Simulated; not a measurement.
**Band-structure calculation of PtS$_{2}$ (part 2 of 2)**

The same run, continued: PtS$_{2}$ (P-3m1, 3 atoms in the cell); DFT, PBE with spin-orbit coupling, plane waves, PAW; cutoff 420 eV, 12×12×6 k-mesh, Fermi–Dirac smearing of 0.02 eV. The structure was built on a prototype by a generator. The geometry comes from this level: r2scan-rvv10.

Geometry of the input (Å; fractional positions):
```
3.5526  0.0000  0.0000
-1.7763  3.0767  0.0000
0.0000  0.0000  5.1227
Pt 0.0000  0.0000  0.0000
S  0.3333  0.6667  0.2393
S  0.6667  0.3333  0.7607
```

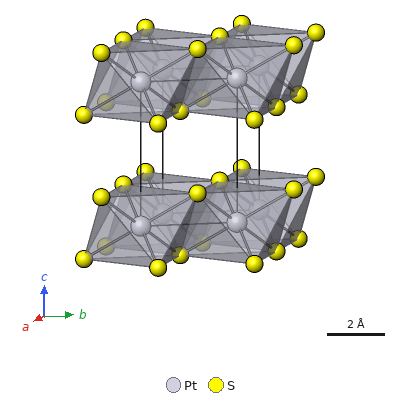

*The structure as given in the input (polyhedral view of the cell of the calculation, seen slightly off an axis; polyhedra are completed across the faces of the cell). An atom can appear more than once, as a periodic image.*

## File rho_z.tsv
```
# z_ang	rho[e/angstrom^3]	m_x[e/angstrom^3]	m_y[e/angstrom^3]	m_z[e/angstrom^3]	m_norm[e/angstrom^3]
# format = dft-planar-average/11
# lattice	3.552641580	0.000000000	0.000000000
# lattice	-1.776320790	3.076677858	0.000000000
# lattice	0.000000000	0.000000000	5.122711058
# sites	3
# site	78	0.000000000	0.000000000	0.000000000
# site	16	0.000000000	2.051118572	1.225659728
# site	16	1.776320790	1.025559286	3.897051330
0.000000	1.531975e0	0.000000e0	0.000000e0	0.000000e0	0.000000e0
0.142298	1.461035e0	0.000000e0	0.000000e0	0.000000e0	0.000000e0
0.284595	1.281100e0	0.000000e0	0.000000e0	0.000000e0	0.000000e0
0.426893	1.055557e0	0.000000e0	0.000000e0	0.000000e0	0.000000e0
0.569190	8.375833e-1	0.000000e0	0.000000e0	0.000000e0	0.000000e0
0.711488	6.641441e-1	0.000000e0	0.000000e0	0.000000e0	0.000000e0
0.853785	5.484887e-1	0.000000e0	0.000000e0	0.000000e0	0.000000e0
0.996083	4.738084e-1	0.000000e0	0.000000e0	0.000000e0	0.000000e0
1.138380	4.186778e-1	0.000000e0	0.000000e0	0.000000e0	0.000000e0
1.280678	3.799962e-1	0.000000e0	0.000000e0	0.000000e0	0.000000e0
1.422975	3.550269e-1	0.000000e0	0.000000e0	0.000000e0	0.000000e0
1.565273	3.308355e-1	0.000000e0	0.000000e0	0.000000e0	0.000000e0
1.707570	2.940129e-1	0.000000e0	0.000000e0	0.000000e0	0.000000e0
1.849868	2.422096e-1	0.000000e0	0.000000e0	0.000000e0	0.000000e0
1.992165	1.852753e-1	0.000000e0	0.000000e0	0.000000e0	0.000000e0
2.134463	1.354044e-1	0.000000e0	0.000000e0	0.000000e0	0.000000e0
2.276760	9.968049e-2	0.000000e0	0.000000e0	0.000000e0	0.000000e0
2.419058	7.904611e-2	0.000000e0	0.000000e0	0.000000e0	0.000000e0
2.561356	7.240666e-2	0.000000e0	0.000000e0	0.000000e0	0.000000e0
2.703653	7.904611e-2	0.000000e0	0.000000e0	0.000000e0	0.000000e0
2.845951	9.968049e-2	0.000000e0	0.000000e0	0.000000e0	0.000000e0
2.988248	1.354044e-1	0.000000e0	0.000000e0	0.000000e0	0.000000e0
3.130546	1.852753e-1	0.000000e0	0.000000e0	0.000000e0	0.000000e0
3.272843	2.422096e-1	0.000000e0	0.000000e0	0.000000e0	0.000000e0
3.415141	2.940129e-1	0.000000e0	0.000000e0	0.000000e0	0.000000e0
3.557438	3.308355e-1	0.000000e0	0.000000e0	0.000000e0	0.000000e0
3.699736	3.550269e-1	0.000000e0	0.000000e0	0.000000e0	0.000000e0
3.842033	3.799962e-1	0.000000e0	0.000000e0	0.000000e0	0.000000e0
3.984331	4.186778e-1	0.000000e0	0.000000e0	0.000000e0	0.000000e0
4.126628	4.738084e-1	0.000000e0	0.000000e0	0.000000e0	0.000000e0
4.268926	5.484887e-1	0.000000e0	0.000000e0	0.000000e0	0.000000e0
4.411223	6.641441e-1	0.000000e0	0.000000e0	0.000000e0	0.000000e0
4.553521	8.375833e-1	0.000000e0	0.000000e0	0.000000e0	0.000000e0
4.695818	1.055557e0	0.000000e0	0.000000e0	0.000000e0	0.000000e0
4.838116	1.281100e0	0.000000e0	0.000000e0	0.000000e0	0.000000e0
4.980414	1.461035e0	0.000000e0	0.000000e0	0.000000e0	0.000000e0
```

## File v_z.tsv
```
# z_ang	v_es[eV]	v_tot[eV]	b_x[eV]	b_y[eV]	b_z[eV]
# format = dft-planar-average/11
# xc	pbe
# density_cutoff_ev	1680
# datasets	Pt=:simpson_from_first_knot:soft	S=:simpson_from_first_knot:soft
# lattice	3.552641580	0.000000000	0.000000000
# lattice	-1.776320790	3.076677858	0.000000000
# lattice	0.000000000	0.000000000	5.122711058
# sites	3
# site	78	0.000000000	0.000000000	0.000000000
# site	16	0.000000000	2.051118572	1.225659728
# site	16	1.776320790	1.025559286	3.897051330
0.000000	-4.060211e0	-1.827443e1	0.000000e0	0.000000e0	0.000000e0
0.142298	-3.700080e0	-1.784059e1	0.000000e0	0.000000e0	0.000000e0
0.284595	-2.681285e0	-1.660703e1	0.000000e0	0.000000e0	0.000000e0
0.426893	-1.326418e0	-1.492275e1	0.000000e0	0.000000e0	0.000000e0
0.569190	-1.247884e-2	-1.319741e1	0.000000e0	0.000000e0	0.000000e0
0.711488	1.191528e0	-1.156627e1	0.000000e0	0.000000e0	0.000000e0
0.853785	2.301456e0	-1.014484e1	0.000000e0	0.000000e0	0.000000e0
0.996083	3.149120e0	-9.082232e0	0.000000e0	0.000000e0	0.000000e0
1.138380	3.760046e0	-8.209391e0	0.000000e0	0.000000e0	0.000000e0
1.280678	4.363955e0	-7.186579e0	0.000000e0	0.000000e0	0.000000e0
1.422975	5.114597e0	-5.817646e0	0.000000e0	0.000000e0	0.000000e0
1.565273	6.222813e0	-3.950075e0	0.000000e0	0.000000e0	0.000000e0
1.707570	7.899299e0	-1.512363e0	0.000000e0	0.000000e0	0.000000e0
1.849868	1.002907e1	1.319644e0	0.000000e0	0.000000e0	0.000000e0
1.992165	1.205314e1	4.062820e0	0.000000e0	0.000000e0	0.000000e0
2.134463	1.347254e1	6.182888e0	0.000000e0	0.000000e0	0.000000e0
2.276760	1.428525e1	7.576465e0	0.000000e0	0.000000e0	0.000000e0
2.419058	1.471443e1	8.369169e0	0.000000e0	0.000000e0	0.000000e0
2.561356	1.484815e1	8.613693e0	0.000000e0	0.000000e0	0.000000e0
2.703653	1.471443e1	8.369169e0	0.000000e0	0.000000e0	0.000000e0
2.845951	1.428525e1	7.576465e0	0.000000e0	0.000000e0	0.000000e0
2.988248	1.347254e1	6.182888e0	0.000000e0	0.000000e0	0.000000e0
3.130546	1.205314e1	4.062820e0	0.000000e0	0.000000e0	0.000000e0
3.272843	1.002907e1	1.319644e0	0.000000e0	0.000000e0	0.000000e0
3.415141	7.899299e0	-1.512363e0	0.000000e0	0.000000e0	0.000000e0
3.557438	6.222813e0	-3.950075e0	0.000000e0	0.000000e0	0.000000e0
3.699736	5.114597e0	-5.817646e0	0.000000e0	0.000000e0	0.000000e0
3.842033	4.363955e0	-7.186579e0	0.000000e0	0.000000e0	0.000000e0
3.984331	3.760046e0	-8.209391e0	0.000000e0	0.000000e0	0.000000e0
4.126628	3.149120e0	-9.082232e0	0.000000e0	0.000000e0	0.000000e0
4.268926	2.301456e0	-1.014484e1	0.000000e0	0.000000e0	0.000000e0
4.411223	1.191528e0	-1.156627e1	0.000000e0	0.000000e0	0.000000e0
4.553521	-1.247884e-2	-1.319741e1	0.000000e0	0.000000e0	0.000000e0
4.695818	-1.326418e0	-1.492275e1	0.000000e0	0.000000e0	0.000000e0
4.838116	-2.681285e0	-1.660703e1	0.000000e0	0.000000e0	0.000000e0
4.980414	-3.700080e0	-1.784059e1	0.000000e0	0.000000e0	0.000000e0
```

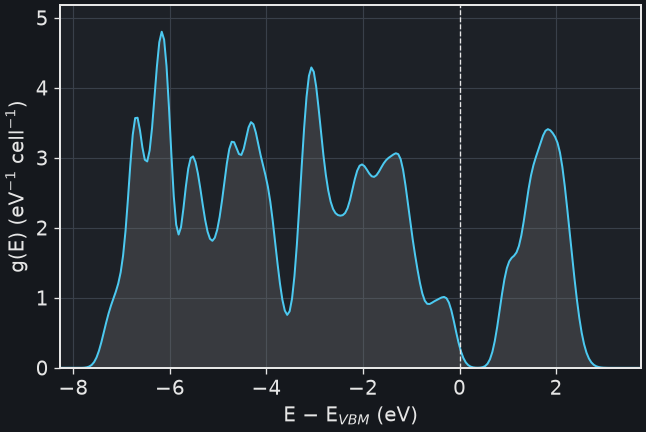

*Density of states (the curve is built from the levels of the k mesh with Gaussians 0.3 eV wide, which also blur the band edges), with energies from the valence-band top.*

There is a gap of 0.76 eV on the k-point mesh. Small ripples come from the finite k-point mesh.

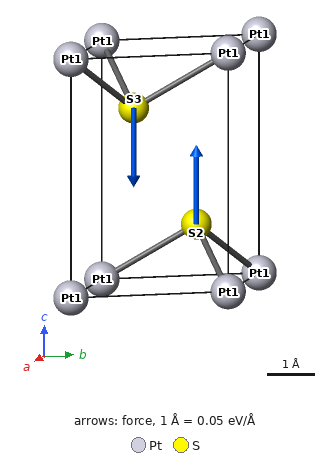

*Forces on the atoms as blue arrows (ball-and-stick view of the cell of the calculation, seen slightly off an axis; atoms are numbered from 1 in the order of the input).*

The largest act on S2, S3 (0.09 eV/Å). The geometry is not a stationary point of this energy.

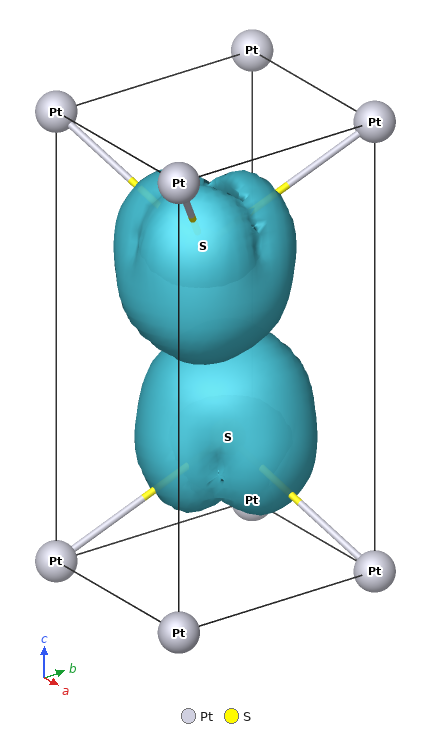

*Isosurface of the ELF at 0.75 (cyan), seen slightly off an axis. Only the valence region is drawn (cores and ρ < 0.01 e/Å³ removed). Sticks mark near contacts. The outline is the cell set on symmetry axes.*

Along the contacts the grid gives the following. Pt–S (2.39 Å): the ELF is about 0.45 at the midpoint. In a PAW calculation such maps are meaningful between the atoms, not at the nuclei.

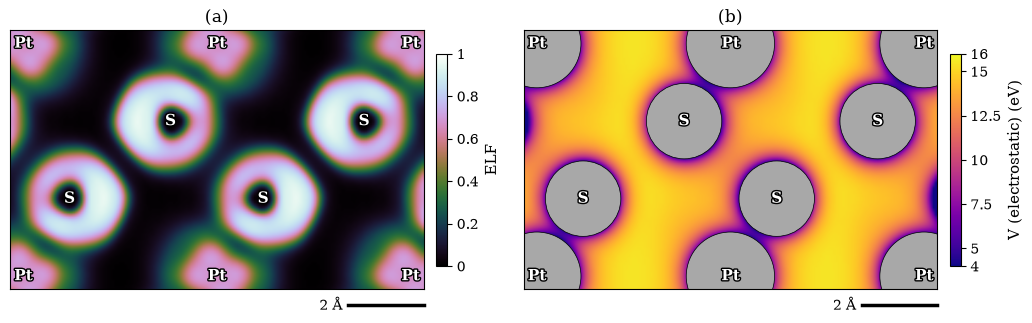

*(a) electron localisation function; (b) electrostatic potential (local pseudopotential plus Hartree) felt by an electron on the (110) plane of the conventional cell. Grey discs, where drawn, cover atomic cores.*

Pt–S (2.39 Å): the ELF is about 0.45 at the midpoint. The strong features right at Pt lie inside the PAW spheres (semicore, d or f shells) and say nothing about bonding. Outside the cores the potential energy rises away from the atoms and is highest about 2.4 Å from the nearest atoms; outside the discs it spans about 11 eV, and its zero is arbitrary.

The run behind this (3 atoms in its input) took 22 s of wall time on 2 threads of Arm Neoverse V2, with a peak memory of 0.61 GiB. The command was `dft run input.yaml --threads 2 --pin off --max-ram 2211MiB --backend cpu --events-out ev --progress --plain --runs-dir out`. The host was shared, so the time is rough. The program was a development build.
